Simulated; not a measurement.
**ZrS: density, localisation and related maps**

Input

```
crystal:
  lattice:
    - [3.4863279718, 0.0, 0.0]
    - [-1.7431639859, 3.0192485895, 0.0]
    - [0.0, 0.0, 4.8135212145]
  atoms:
    - { symbol: Zr, position: [0.0, 0.0, 0.0] }
    - { symbol: S, position: [0.0, 0.0, 0.5] }
basis:
  ecutwfc: 420
kpoints:
  mp_grid: { grid: [18, 18, 12] }
hamiltonian:
  xc: pbe
scf:
  occupations: { method: gaussian, width: 0.1 }
output:
  forces: true
  stress: true
  eigenvalues: true
  write_density: true
  write_potential: true
  elf: true
  volumetric_format: npy
relax:
  adjacent_minimum: "off"
  f_tol: 0.01
  max_steps: 80
  cell: { stress_tol: 0.05 }
```

Launched as:

```sh
dft run input.yaml --threads 1 --pin off --max-ram 2560MiB --backend cpu --events-out ev --progress --plain --runs-dir out
```

Below, planes, directions and counts refer to the conventional cell (a = 3.53 Å, b = 3.53 Å, c = 4.80 Å, α = 90.00°, β = 90.00°, γ = 120.00°).

The fields are those of the run's last geometry, not of the input's.

Space group P6/mmm; a structure generated by program, which may or may not match a known phase.

Method: DFT PBE, scalar-relativistic, plane waves, PAW.

The density is the valence pseudo-density of a PAW calculation; it isn't the true density close to the nuclei.

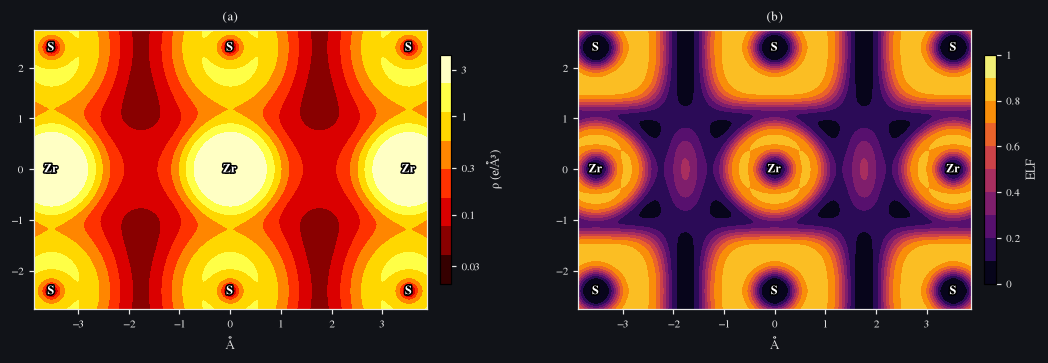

Figure 1. (a) valence pseudo-density; (b) ELF on the (100) plane of the conventional cell.

> Read the bonding off the picture.

- The section cuts through Zr and S sites.
- Zr–S (2.40 Å): ρ at the midpoint is about 0.57 e/Å³; the ELF peaks at about 0.85 in the valence shell of S, 0.8 Å from its nucleus, and is about 0.35 at the midpoint.
- Between the atoms the lowest density in this plane is 0.05 e/Å³.
- The features right at Zr lie inside the PAW spheres, where the map follows smoothed inner orbitals and isn't to be read closely.

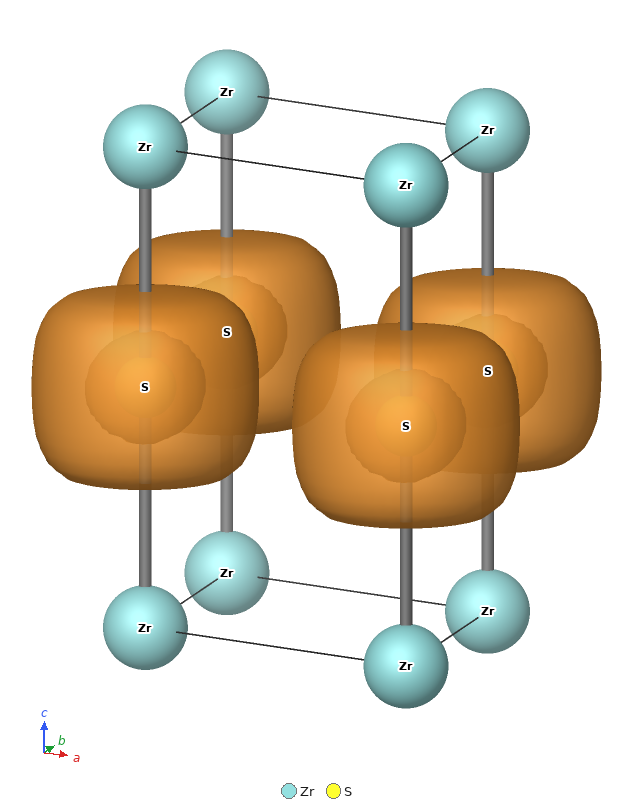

Figure 2. Isosurface of the ELF at 0.75 (orange), seen slightly off an axis. Core shells and regions of very low density are left out. Sticks mark near contacts.

> Identify the bonds, lone pairs and shells in this picture.

The surface consists of one region wrapped around S (its valence shell), counted in one cell of 2 atoms. Regions shared between cells count once.

> Does the calculation give a band gap?

It has no gap at the Fermi level at this level of theory.

Time and hardware: the PBE cell relaxation behind this (2 atoms in its input) took 52 s of wall time on one thread of Arm Neoverse V2, with a peak memory of 0.46 GiB. The host was shared, and the program was a development build.
